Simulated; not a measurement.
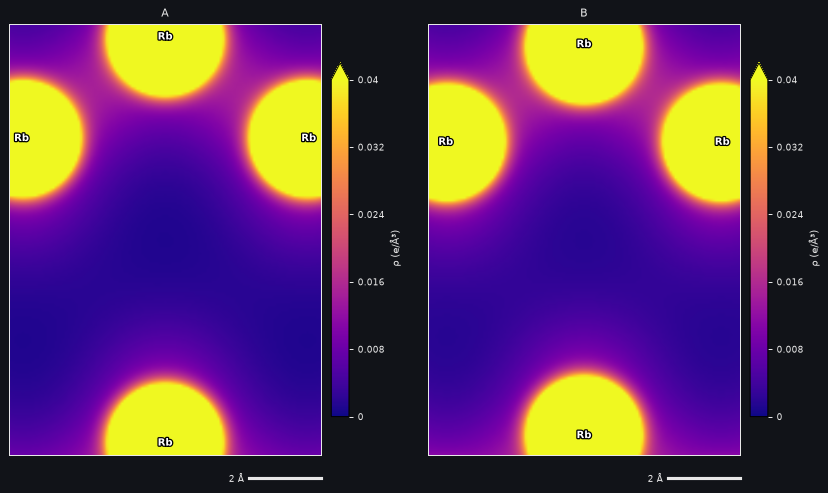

Rb. The valence electron density of two cells that differ in size, on the (11̄0) plane of each (indices in the axes of the calculation cell), at one length scale and on one colour scale; one has 158.8 and the other 177.9 Å³ an atom.

Theory: DFT, RPBE, plane waves (420 eV) with PAW, scalar-relativistic.

In a PAW calculation such maps are meaningful between the atoms, not at the nuclei.

Q: Which is the denser cell? Describe the effect of the change.

A: Panel B is the smaller cell, by 11 % in volume. From the larger cell to the smaller, the shortest Rb–Rb contact goes from 4.87 to 4.69 Å, and the density at its midpoint from 0.01 to 0.02 e/Å³, the ELF there from 0.25 to 0.15.

Timing: of two timed runs behind this (inputs of 2 atoms), the shorter needed 3 s of wall time and the longer 3.8 s, on 2 threads (processor not recorded). Among them: RPBE equation of state, 3 s. The program was a development build.
